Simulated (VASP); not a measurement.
Born-charge calculation of MgO₂ (part 2 of 3)

MgO₂ (I4/mcm, 6 atoms in the cell); Kohn-Sham DFT of a periodic cell, PBE, VASP PAW PBE potentials, recommended, no spin polarisation (VASP 6.6.1); cutoff 520 eV, 6×6×6 k-mesh, Gaussian smearing of 0.02 eV. The structure was built on a prototype by a generator; it need not be a known phase.

Geometry of the input (Å; fractional positions):
```
-1.9972  1.9972  2.3599
1.9972  -1.9972  2.3599
1.9972  1.9972  -2.3599
Mg 0.2500  0.2500  0.0000
Mg 0.7500  0.7500  0.0000
O  0.1247  0.6247  0.7494
O  0.6247  0.8753  0.5000
O  0.8753  0.3753  0.2506
O  0.3753  0.1247  0.5000
```

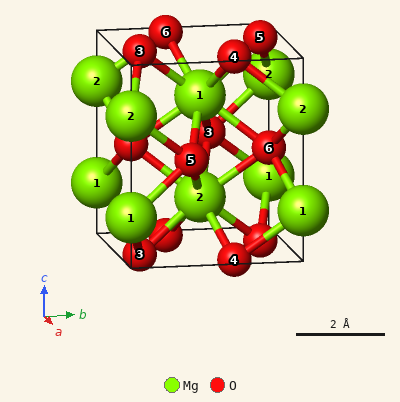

*The structure as given in the input (ball-and-stick view of the cell 2 times as large as that of the calculation, set on its symmetry axes, seen slightly off an axis; atoms are numbered from 1 in the order of the input). An atom can appear more than once, as a periodic image.*

Parts of OUTCAR, continued:
```
 k-point     4 :       0.5000    0.0000   -0.0000
  band No.  band energies     occupation
      1     -15.4087      2.00000
      2     -15.4087      2.00000
      3      -8.0969      2.00000
      4      -8.0969      2.00000
      5      -1.6938      2.00000
      6      -1.6938      2.00000
      7       1.6170      2.00000
      8       1.6170      2.00000
      9       3.6537      2.00000
     10       3.6537      2.00000
     11       5.8517      2.00000
     12       5.8517      2.00000
     13       6.3245      2.00000
     14       6.3245      2.00000
     15      12.5491      0.00000
     16      12.5491      0.00000
     17      19.8942      0.00000
     18      19.8942      0.00000

 k-point     5 :       0.1667    0.1667   -0.0000
  band No.  band energies     occupation
      1     -16.4524      2.00000
      2     -14.2978      2.00000
      3      -8.2181      2.00000
      4      -8.0117      2.00000
      5      -1.4524      2.00000
      6       0.0959      2.00000
      7       1.2796      2.00000
      8       1.5546      2.00000
      9       2.4076      2.00000
     10       3.4573      2.00000
     11       3.6487      2.00000
     12       5.4213      2.00000
     13       5.9442      2.00000
     14       7.7387      2.00000
     15      12.8987      0.00000
     16      13.7644      0.00000
     17      19.1044      0.00000
     18      20.9383      0.00000

 [... the levels of 18 k-points are left out ...]

 k-point    24 :      -0.1667   -0.3333    0.1667
  band No.  band energies     occupation
      1     -16.2353      2.00000
      2     -14.4342      2.00000
      3      -8.2494      2.00000
      4      -8.2490      2.00000
      5      -0.6743      2.00000
      6      -0.4812      2.00000
      7       0.8780      2.00000
      8       2.0560      2.00000
      9       2.4403      2.00000
     10       2.7008      2.00000
     11       3.1227      2.00000
     12       6.1629      2.00000
     13       6.1797      2.00000
     14       8.1256      2.00000
     15      13.4419      0.00000
     16      13.4969      0.00000
     17      19.9048      0.00000
     18      20.9590      0.00000

 [... further k-points ...]

  FORCE on cell =-STRESS in cart. coord.  units (eV):
  Direction    XX          YY          ZZ          XY          YZ          ZX
  --------------------------------------------------------------------------------------
  -------------------------------------------------------------------------------------
  Total       24.4343401     24.4343401     24.4317949      0.0000000     -0.0000000      0.0000000
  in kB     1039.6625966   1039.6625966   1039.5542985      0.0000000     -0.0000000      0.0000000
  external PRESSURE =    1039.6264972 kB  Pullay stress =       0.0000000 kB

 VOLUME and BASIS-vectors are now :
 -----------------------------------------------------------------------------
  energy-cutoff  :      520.00
  volume of cell :       37.65
      direct lattice vectors                 reciprocal lattice vectors
    -1.997249416  1.997249416  2.359903152     0.000000000  0.250344297  0.211873101
     1.997249416 -1.997249416  2.359903152     0.250344297  0.000000000  0.211873101
     1.997249416  1.997249416 -2.359903152     0.250344297  0.250344297  0.000000000

 POSITION                                       TOTAL-FORCE (eV/Angst)
 -----------------------------------------------------------------------------------
      0.00000      0.00000      1.17995        -0.000000      0.000000     -0.000000
      0.00000      0.00000      3.53985        -0.000000      0.000000      0.000000
      2.49532      0.49807     -0.00000        -0.000091     -0.000091     -0.000000
      1.49918      0.49807      2.35990         0.000091     -0.000091     -0.000000
     -0.49807      1.49918      2.35990         0.000091      0.000091      0.000000
      0.49807      1.49918      0.00000        -0.000091      0.000091     -0.000000
 -----------------------------------------------------------------------------------
    total drift:                                0.000000      0.000000     -0.000000

  FREE ENERGIE OF THE ION-ELECTRON SYSTEM (eV)
  ---------------------------------------------------
  free  energy   TOTEN  =       -28.0034627264 eV

  energy  without entropy=      -28.0034627264  energy(sigma->0) =      -28.00346273

 HEAD OF MICROSCOPIC STATIC DIELECTRIC TENSOR (INDEPENDENT PARTICLE, excluding Hartree and local field effects)
 ------------------------------------------------------
           3.918839     0.000000     0.000000
           0.000000     3.918839     0.000000
           0.000000     0.000000     2.785436
 ------------------------------------------------------

 Free energy of the ion-electron system (eV)
  ---------------------------------------------------
  ---------------------------------------------------
  free energy    TOTEN  =        -0.29054309 eV

  energy without entropy =       -0.29054309

------------------------ aborting loop because EDIFF is reached ----------------------------------------

--------------------------------------- Ionic step        2  -------------------------------------------

------------------------ aborting loop because EDIFF is reached ----------------------------------------

--------------------------------------- Ionic step        3  -------------------------------------------

------------------------ aborting loop because EDIFF is reached ----------------------------------------

 PIEZOELECTRIC TENSOR FIELD DIRECTION 3  (e Angst)
 -----------------------------------------------------------------------------
    -0.00005  0.00000  0.00000           ( -0.00000  0.00000  0.00000)
     0.00000 -0.00005  0.00000           (  0.00000 -0.00000  0.00000)
     0.00000  0.00000  0.00005           (  0.00000  0.00000 -0.00000)

 PIEZOELECTRIC TENSOR FIELD DIRECTION 3  (C/m^2)
 -----------------------------------------------------------------------------
    -0.00002  0.00000  0.00000
     0.00000 -0.00002  0.00000
     0.00000  0.00000  0.00002

[... ionic steps 4 to 9 ...]

--------------------------------------- Ionic step       10  -------------------------------------------

------------------------ aborting loop because EDIFF is reached ----------------------------------------

[... ionic steps 11 to 11 ...]

--------------------------------------- Ionic step       12  -------------------------------------------

 Free energy of the ion-electron system (eV)
  ---------------------------------------------------
  ---------------------------------------------------
  free energy    TOTEN  =        -0.37656077 eV

  energy without entropy =       -0.37656077

------------------------ aborting loop because EDIFF is reached ----------------------------------------

 INTERNAL STRAIN TENSOR  FOR ION    3  DIRECTION 3   (eV/Angst):
 -----------------------------------------------------------------------------
     0.00259 -0.00094  0.33676
    -0.00094  0.00259  0.33676
     0.22611  0.22611 -0.00333

 MACROSCOPIC STATIC DIELECTRIC TENSOR (including local field effects in DFT)
 ------------------------------------------------------
           3.571945     0.000000     0.000000
           0.000000     3.571945     0.000000
          -0.000000    -0.000000     2.713752
 ------------------------------------------------------

 PIEZOELECTRIC TENSOR (including local field effects)  for field in x, y, z        (e  Angst)
          XX          YY          ZZ          XY          YZ          ZX
  --------------------------------------------------------------------------------
  x     0.00000     0.00000     0.00000     0.00000     0.00000     0.00000
  y     0.00000     0.00000     0.00000     0.00000     0.00000     0.00000
  z     0.00000     0.00000     0.00000     0.00000     0.00000     0.00000

 PIEZOELECTRIC TENSOR (including local field effects)  for field in x, y, z        (C/m^2)
          XX          YY          ZZ          XY          YZ          ZX
  --------------------------------------------------------------------------------
  x     0.00000     0.00000     0.00000     0.00000     0.00000     0.00000
  y     0.00000     0.00000     0.00000     0.00000     0.00000     0.00000
  z     0.00000     0.00000     0.00000     0.00000     0.00000     0.00000

 BORN EFFECTIVE CHARGES (including local field effects) (in |e|, cummulative output)
 ---------------------------------------------------------------------------------
 ion    1
    1     2.03362     0.00000    -0.00000
    2     0.00000     2.03362     0.00000
    3     0.00000     0.00000     1.95307
 ion    2
    1     2.03362     0.00000    -0.00000
    2     0.00000     2.03362     0.00000
    3     0.00000     0.00000     1.95307
 ion    3
    1    -1.01681     0.17095     0.00000
    2     0.17095    -1.01681    -0.00000
    3     0.00000     0.00000    -0.97654
 ion    4
    1    -1.01681    -0.17095     0.00000
    2    -0.17095    -1.01681     0.00000
    3     0.00000     0.00000    -0.97654
 ion    5
    1    -1.01681     0.17095     0.00000
    2     0.17095    -1.01681    -0.00000
    3     0.00000     0.00000    -0.97654
 ion    6
    1    -1.01681    -0.17095     0.00000
    2    -0.17095    -1.01681     0.00000
    3     0.00000     0.00000    -0.97654

 INTERNAL STRAIN TENSOR FOR ION    6 for displacements in x,y,z  (eV/Angst):
          X           Y           Z          XY          YZ          ZX
  --------------------------------------------------------------------------------
  x   -11.72392    -3.95543     6.15797    14.08239     0.00000     0.00000
  y     3.95543    11.72392    -6.15797   -14.01548     0.00000     0.00000
  z     0.00000     0.00000     0.00000     0.00000    -0.22611     0.33676

 SECOND DERIVATIVES (NOT SYMMETRIZED)
```

Timing: the VASP run behind this (6 atoms in its input) took 2.2 min (wall time) on 8 MPI ranks of Intel Xeon Platinum 8488C (Sapphire Rapids). Command: `mpirun -np 8 vasp_std > vasp.out`. The host was shared, so the time is rough.
